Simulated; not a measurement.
System: zincblende CdS, space group F-43m (No. 216), 2 atoms in the primitive cell, relaxed with r2SCAN; cubic a = 5.878 Å. Starting point: PBE, norm-conserving set, no spin polarisation, no spin-orbit coupling, 6×6×6 k mesh, 1071 eV cutoff, fixed occupations. Many-body step: G0W0 with empty bands 278, screening cutoff 180 eV and frequency treatment contour deformation.

In PBE the smallest gap over these k points is 1.09 eV, with direct gaps of 1.09 eV at Γ, 3.70 eV at L and 5.39 eV at X.

Question: What does G0W0 give?

Answer: Over the k points that were corrected, the smallest gap goes from 1.09 eV in PBE (direct at Γ) to 1.88 eV in G0W0 (direct at Γ), a change of +0.79 eV (+72 %). Counted from the valence top, the lowest empty level moves by +0.79 eV at Γ, +0.95 eV at L and +0.75 eV at X; over the 7 points that were corrected the shifts run from +0.75 to +0.95 eV: a spread of 0.20 eV on a mean of 0.86 eV, so one scissor shift describes this level only roughly. The top filled level also moves against the valence top, by −0.10 eV at X. Down to 1.8 eV under the top, the filled levels drop by about 0.05 eV more for each eV of depth, so the valence band is stretched by about 5 %.

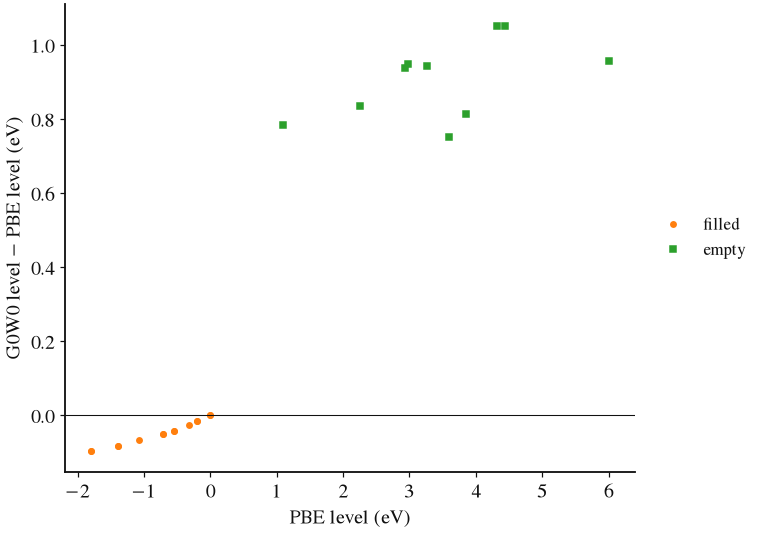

Change of each level from PBE to G0W0 against its PBE energy, both sets counted from their own valence top.

```
k point  PBE direct gap (eV)  G0W0 direct gap (eV)
      Γ                 1.09                  1.88
      L                 3.70                  4.70
      X                 5.39                  6.24
```

The filled d shell of Cd makes such GW gaps lie low. The k mesh is thin for GW. The usual form of CdS is wurtzite, though both occur. Bands, cutoffs and mesh are finite, so these values aren't at the basis limit.

Timing: a run of the calculation behind this (2 atoms in its input) needed 22 s of wall time on one NVIDIA H100 GPU, with 2 threads of AMD EPYC 7R13 (Zen 3). The host was shared, so the time is rough. The program was a development build.
